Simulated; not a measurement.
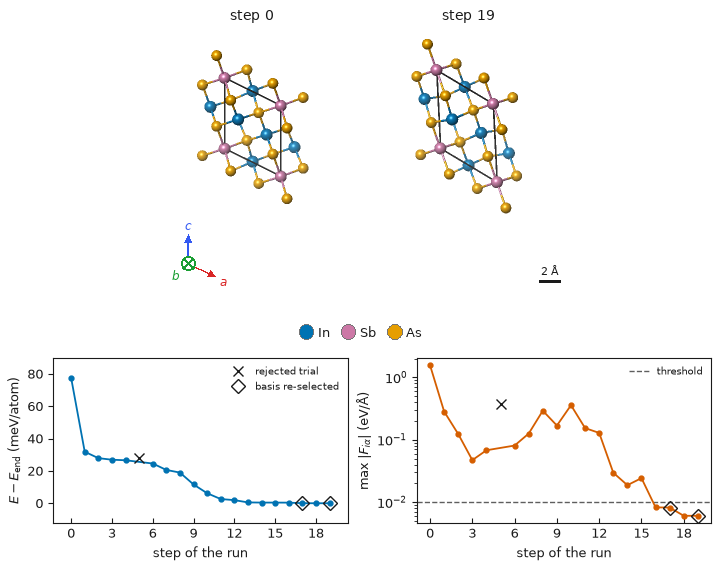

First and last geometry of a relaxation of crystalline In₃SbAs₄ (built on the Li3SbS4-121 type type), with the history of the run. Style: ball-and-stick. Shown: the cell of the calculation, reduced to other axes, along the b axis. Lengths and directions refer to the drawn axes.

Case: shaken.

The calculation used DFT, PBEsol, plane waves, PAW. Settings: plane-wave cutoff 420 eV; k-point mesh 4 × 4 × 4; occupations fermi dirac; smearing width 0.05 eV; no spin polarisation; cell and atoms relaxed; force threshold 0.01 eV/Å; at most 120 steps.

Question: What do the curves and the structures tell?

Answer: It converged. The energy falls by 77.6 meV per atom in 16 accepted moves (19 points after the start). The largest force component goes from 1.6 to 0.006 eV/Å. The pressure goes from 0.51 to 0.01 GPa. The line search rejected the trial step at point 5 of the run, counted from 0. At 2 points the geometry stayed and the basis and grid were re-selected for the new cell (energy shift of 0.3 meV per atom at most each time). The Sb atom moves most relative to the cell: 0.39 Å roughly along −b. Largest moves by element: Sb 0.39 Å, As 0.32 Å, In 0.26 Å. The volume changes by −6.4 %, with a 6.141 → 6.448 Å (+5.0 %), b 6.243 → 5.411 Å (−13.3 %), c 7.574 → 8.129 Å (+7.3 %), α 114.0° → 109.5°, β 113.7° → 121.5°, γ 90.4° → 90.0°. Some distances before and after: As–Sb 2.911 → 2.667 Å, As–In 2.513 → 2.732 Å, As–In 2.816 → 2.639 Å, As–In 2.849 → 2.677 Å. Among the angles between lasting bonds that change: As–Sb–As 107.8° → 147.4°, In–As–Sb 105.5° → 139.1°, In–As–Sb 105.5° → 139.0°. The space group (tolerance 0.01 Å) goes from P1 (No. 1) to C2 (No. 5).

The PBEsol relaxation behind this (8 atoms in its input) needed 8.2 min (wall time) on 4 threads of Intel Xeon at 2.5 GHz (Skylake/Cascade Lake), with a peak memory of 1 GiB. The command was `dft run input.yaml --threads 4 --pin off --max-ram 4608MiB --backend cpu --events-out ev --progress --plain --runs-dir out`. The host was shared, so the time is rough. The program was a development build.
